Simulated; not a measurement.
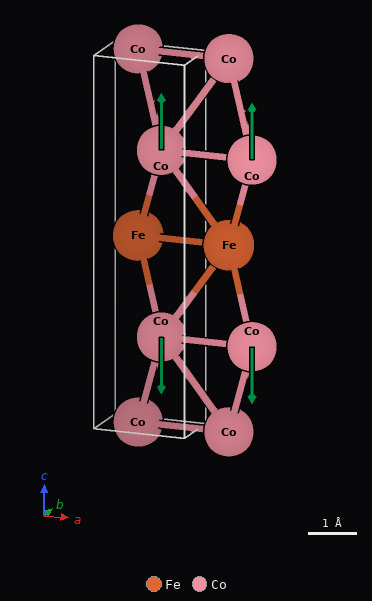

A relaxation of crystalline FeCo$_{3}$ (a generated structure, set up in P-6m2) (coarse preliminary run). The starting structure is drawn; green arrows show the displacements (the part carried along by the change of the cell is left out), magnified 30 times.

The picture is a ball-and-stick view of the cell of the calculation, repeated 2 × 1 × 1 with one cell outlined, seen slightly off an axis.

All numbers below come from DFT PBE, scalar-relativistic, plane waves, PAW. (plane-wave cutoff 420 eV; k-point mesh 6 × 6 × 2; occupations gaussian; smearing width 0.1 eV; collinear spin; cell and atoms relaxed; force threshold 0.04 eV/Å; at most 70 steps)

Question: Describe the change and its energy.

Answer: The largest moves relative to the cell, 0.043 Å, are those of Co atoms. Fe stays in place. Cell: a = b 2.498 → 2.491 Å (−0.3 %), c 7.905 → 8.232 Å (+4.1 %). Volume +3.6 %. Near-neighbour distances that change, for instance: Co–Fe 2.446 → 2.546 Å, Co–Co 2.446 → 2.476 Å, Co–Co 2.498 → 2.491 Å, Fe–Fe 2.498 → 2.491 Å. The space group stays P-6m2 (No. 187). The energy falls by 86.8 meV per cell of the calculation in 4 accepted moves (6 points after the start). Largest force component: 0.48 eV/Å at the start, 0.011 eV/Å at the end. The pressure goes from 7.16 to −0.03 GPa. The SCF was repeated twice at an unchanged geometry on a basis and grid sized afresh for the cell, which shifted the energy by 2.3 meV per cell of the calculation at most. The program noted that the starting moments weren't kept.

Limits of the set-up: the k-point mesh is coarse for a cell with partly filled bands.

Run time: the PBE cell relaxation behind this (4 atoms in its input) took 27 s (wall time) on 4 threads of Intel Xeon at 2.7 GHz, with a peak memory of 0.44 GiB. The command was `dft run input.yaml --threads 4 --pin off --max-ram 8192MiB --backend cpu --events-out ev --progress --plain --runs-dir out`. The host was shared, so the time is rough. The program was a development build.
